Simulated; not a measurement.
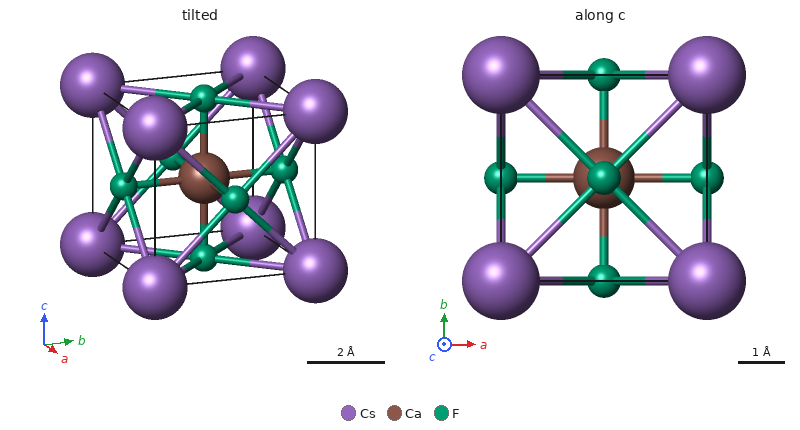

Ball-and-stick drawing of the structure, looking slightly off an axis and along the c axis. The parallelepiped is the conventional unit cell.

CsCaF3, space group P4/mmm (No. 123), a = 4.516 Å, b = 4.516 Å, c = 4.335 Å, α = 90.00°, β = 90.00°, γ = 90.00°. Provenance: a structure type filled with these elements by a generator (whether the compound takes this form wasn't checked). The cell was then strained or its atoms displaced on purpose. It was run through an electronic-structure code as a DFT input.

This one geometry was computed with an electronic-structure code (DFT, plane waves, PAW) at three levels of theory: HSE06, PBE and r2SCAN. It was relaxed with r2SCAN and then strained.

Question: Which level gives the highest pressure at this volume, and what does that say about its equilibrium volume?

Answer: Highest: PBE (4.9 GPa), which points to the largest equilibrium volume. Lowest, with the smallest volume: r2SCAN (2.7 GPa). Levels within 0.5 GPa of each other can't be told apart.

Question: How does the band gap change with the level of theory?

Answer: PBE: a gap of 7.42 eV, direct; r2SCAN: a gap of 8.28 eV, direct; HSE06: a gap of 9.45 eV, direct.

Question: Collect the results in a table.

Answer:
| level | cutoff (eV) | k-mesh of the run's cell | gap (eV) | pressure (GPa) |
| --- | --- | --- | --- | --- |
| HSE06 | 420 | 4×4×4 | 9.45 | 3.7 |
| PBE | 420 | 6×6×6 | 7.42 | 4.9 |
| r2SCAN | 500 | 6×6×6 | 8.28 | 2.7 |

Gaps are taken on the k-mesh, the band path or extra points of each run.

Wall times with 5 atoms in the input: PBE single point, 1.7 s; r2SCAN single point, 4.1 s; HSE06 single point, 30 s. They ran on 4 threads of Arm Neoverse V2. Launch command: `dft run input.yaml --threads 4 --pin off --max-ram 4608MiB --backend cpu --events-out ev --progress --plain --runs-dir out`. Each time covers all that its run computed. The hosts were shared with other jobs. The program was a development build.
